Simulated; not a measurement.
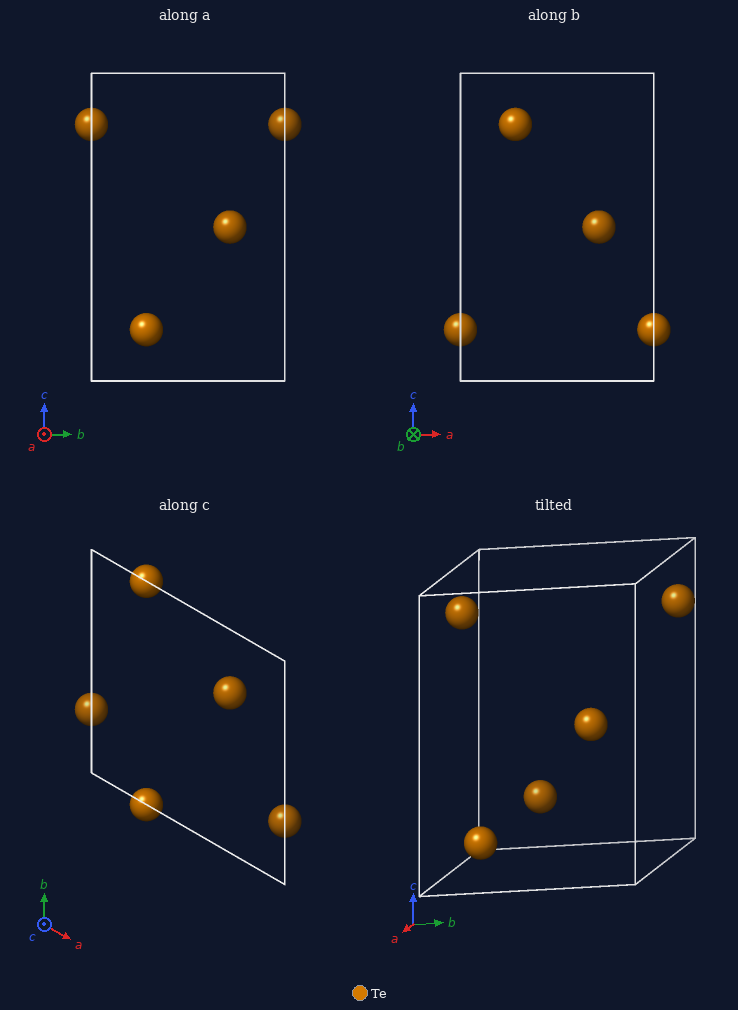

An orthographic ball-and-stick view of the structure, along the a axis, along the b axis, along the c axis and slightly off an axis. The parallelepiped is the conventional unit cell.

Lattice parameters: a = 4.318 Å, b = 4.318 Å, c = 5.952 Å, α = 90.00°, β = 90.00°, γ = 120.00°.

Q: Express the structure as a table of Wyckoff sites, with free fractional coordinates to two decimals.

A: Space group P3_121 (No. 152).
```
atom  site     x     y       z
  Te    3b  0.28  0.00  0.8333
```

The structure was taken from a structure type known for this element. It is drawn as it came out of a relaxation with DFT PBEsol, scalar-relativistic, plane waves, PAW.

Run time: the PBEsol cell relaxation behind this (3 atoms in its input) took 25 s of wall time on 4 threads (processor not recorded). The program was a development build.
